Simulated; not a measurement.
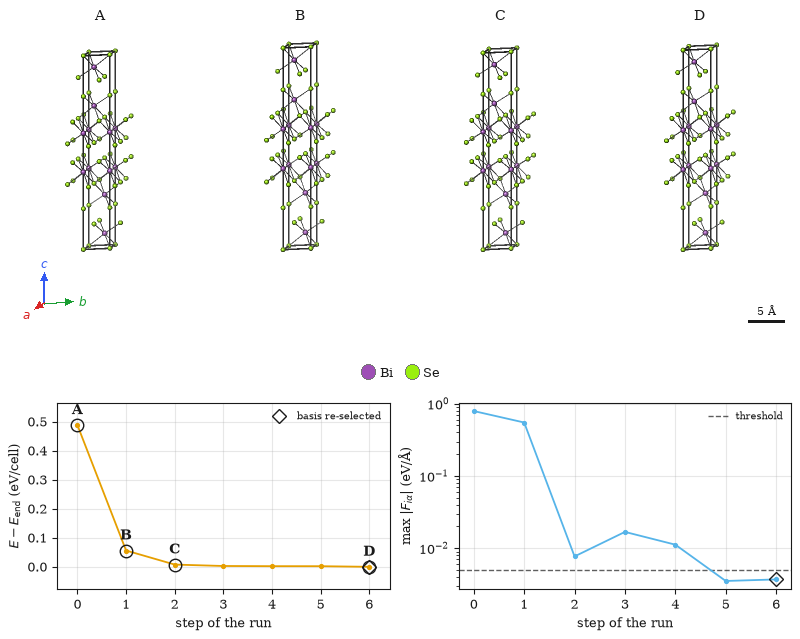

Frames of a relaxation of solid Bi$_{2}$Se$_{3}$ (built on the tetradymite type), marked on the history of the run. Style: ball-and-stick. Shown: the conventional cell (3 times the calculation's cell), slightly off an axis. Lengths and directions refer to the drawn axes.

Level of theory: DFT, PBE-D3(BJ), plane waves, PAW.

The input:
```yaml
crystal:
  lattice:
    - [1.9715927, 1.1382995761, 9.200622788]
    - [-1.9715927, 1.1382995761, 9.200622788]
    - [0.0, -2.2765991522, 9.200622788]
  atoms:
    - { symbol: Bi, position: [0.4, 0.4, 0.4] }
    - { symbol: Bi, position: [0.6, 0.6, 0.6] }
    - { symbol: Se, position: [0.21, 0.21, 0.21] }
    - { symbol: Se, position: [0.79, 0.79, 0.79] }
    - { symbol: Se, position: [0.0, 0.0, 0.0] }
kpoints:
  mp_grid: { grid: [8, 8, 8] }
hamiltonian:
  xc: pbe
  dispersion: d3bj
scf:
  occupations: { method: fermi_dirac, width: 0.02 }
relax:
  f_tol: 0.005
  cell: {}
```

Command:
```bash
dft run input.yaml --threads 2 --pin off --max-ram 29491MiB --backend cpu --events-out ev --progress --plain --runs-dir out
```

> Describe the path.

The largest moves relative to the cell, 0.027 Å, are those of Bi1 and Bi2. Bi1 goes along +c. By element the largest moves are Bi 0.027 Å, Se 0.012 Å. The drawn cell changes as follows: a = b 3.943 → 4.145 Å (+5.1 %), c 27.602 → 28.430 Å (+3.0 %); the volume changes by +13.8 %. Some distances before and after: Bi1–Se5 2.927 → 3.069 Å, Bi1–Se4 2.762 → 2.864 Å. The space group stays R-3m (No. 166). The energy falls by 0.488 eV per cell of the calculation in 5 accepted moves (6 points after the start). The largest force component goes from 0.79 to 0.0037 eV/Å. Pressure: 10.37 GPa at the start and −0.02 GPa at the end. The SCF was repeated once at an unchanged geometry on a basis and grid sized afresh for the cell, which shifted the energy by 2.1 meV per cell of the calculation at most. The run took 50 s on 2 threads of AMD EPYC 7R13 Processor (Zen 3) (shared host), peak memory 0.77 GiB. Energy changes below include the shifts from bases selected anew. From step 0 to 1: Se atoms move most (0.08 Å), volume +14.5 %, energy −0.432 eV per cell of the calculation. From step 1 to 2: Se atoms move most (0.08 Å), volume −0.4 %, energy −48.4 meV per cell of the calculation. From step 2 to 6: volume −0.2 %, energy −7.7 meV per cell of the calculation.

```csv
step,"E − E(0), meV/atom","largest force component, eV/Å","pressure, GPa","volume, Å³/atom",note
0,0.00,0.7920,10.37,24.778,
1,-86.34,0.5496,-1.64,28.369,
2,-96.02,0.0077,-0.30,28.267,
3,-96.99,0.0168,-0.02,28.127,
4,-97.12,0.0112,0.05,28.138,
5,-97.14,0.0035,-0.01,28.200,
6,-97.56,0.0037,-0.02,28.200,"same geometry, new basis"
```
